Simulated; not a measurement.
System PtCl₄ (space group P4/mmm, No. 123); source of the atomic positions: the geometry relaxed with DFT PBE, scalar-relativistic, plane waves, PAW; the starting structure was generated, so it need not be a known form of this composition.

```cif
data_structure
_symmetry_space_group_name_H-M 'P 1'
_symmetry_Int_Tables_number 1
_cell_length_a 4.2718
_cell_length_b 4.2718
_cell_length_c 6.8026
_cell_angle_alpha 90.000
_cell_angle_beta 90.000
_cell_angle_gamma 90.000
_cell_volume 124.14
loop_
_atom_site_label
_atom_site_type_symbol
_atom_site_fract_x
_atom_site_fract_y
_atom_site_fract_z
_atom_site_occupancy
Pt1 Pt 0.00000 0.00000 0.00000 1
Cl1 Cl 0.50000 0.00000 0.21786 1
Cl2 Cl 0.00000 0.50000 0.78214 1
Cl3 Cl 0.50000 0.00000 0.78214 1
Cl4 Cl 0.00000 0.50000 0.21786 1
```

Describe how the polyhedra about Pt are linked (bonds: Cl–Pt below 2.9 Å).

Pt: PtCl8 cube, sharing edges with four neighbours.

They form layers of edge-sharing cubes parallel to (001).

Centre to centre across a shared edge: 4.27 Å.

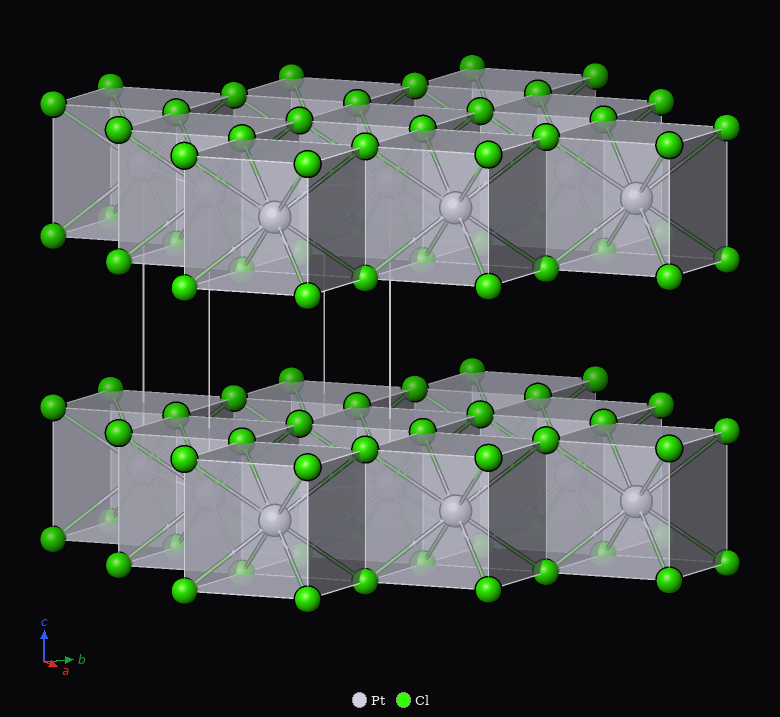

Polyhedra are drawn about Pt (bonds: Cl–Pt below 2.9 Å); other atoms are plain spheres.

Timing: the PBE cell relaxation behind this (5 atoms in its input) needed 3.9 min of wall time on one thread of Intel Xeon Platinum 8259CL (Skylake/Cascade Lake), with a peak memory of 0.58 GiB. The host was shared with other jobs. The program was a development build.
